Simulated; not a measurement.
System: SiO₂, space group I4_1/amd (No. 141) (cell built by us, not taken from a database).

Input of the run:
```
crystal:
  lattice:
    - [-1.7448856757, 1.7448856757, 4.2030844901]
    - [1.7448856757, -1.7448856757, 4.2030844901]
    - [1.7448856757, 1.7448856757, -4.2030844901]
  atoms:
    - { symbol: Si, position: [0.75, 0.25, 0.5] }
    - { symbol: Si, position: [0.0, 0.0, 0.0] }
    - { symbol: O, position: [0.5409502157, 0.0409502157, 0.5] }
    - { symbol: O, position: [0.7909502157, 0.7909502157, 0.0] }
    - { symbol: O, position: [0.2090497843, 0.2090497843, 0.0] }
    - { symbol: O, position: [0.9590497843, 0.4590497843, 0.5] }
kpoints:
  mp_grid: { grid: [8, 8, 8] }
hamiltonian:
  xc: r2scan
scf:
  occupations: { method: fixed }
dielectric: {}
```

Command:
```bash
dft run input.yaml --threads 2 --pin off --max-ram 20275MiB --backend cpu --events-out ev --progress --plain --runs-dir out
```

Method: Born effective charges by linear response at the zone centre, in units of the proton charge, Cartesian axes of the given cell; DFT, r2SCAN, plane waves, PAW. Level: r2SCAN, no spin polarisation.

- periodic directions: 3
- potentials: PAW
- wave cutoff: 500 eV
- k mesh: 8×8×8

Predict the mean Born effective charge of each atom. The cases: Si 1; Si 2; O 1; O 2; O 3; O 4.

Si 1 and Si 2 share the largest size, 3.85 e, and the charges add up to 0.00 e. O 1, O 2, O 3 and O 4 are equally anisotropic; for O 1: its diagonal components run from −2.65 to −1.24 e.

```csv
atom,mean Born effective charge (e),Born charge xx (e),Born charge zz (e)
Si 1,3.85,3.888,3.789
Si 2,3.85,3.888,3.789
O 1,-1.93,-1.235,-1.894
O 2,-1.93,-2.653,-1.894
O 3,-1.93,-1.235,-1.894
O 4,-1.93,-2.653,-1.894
```

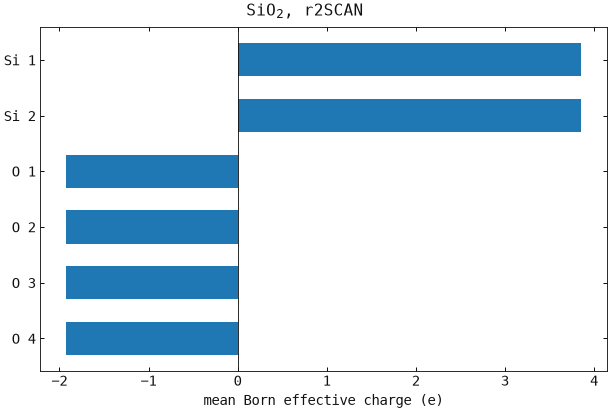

Time and hardware: the run behind this (6 atoms in its input) took 74 s on 2 threads of AMD EPYC 7R13 (Zen 3), with a peak memory of 1.7 GiB. The host was shared, and the program was a development build.
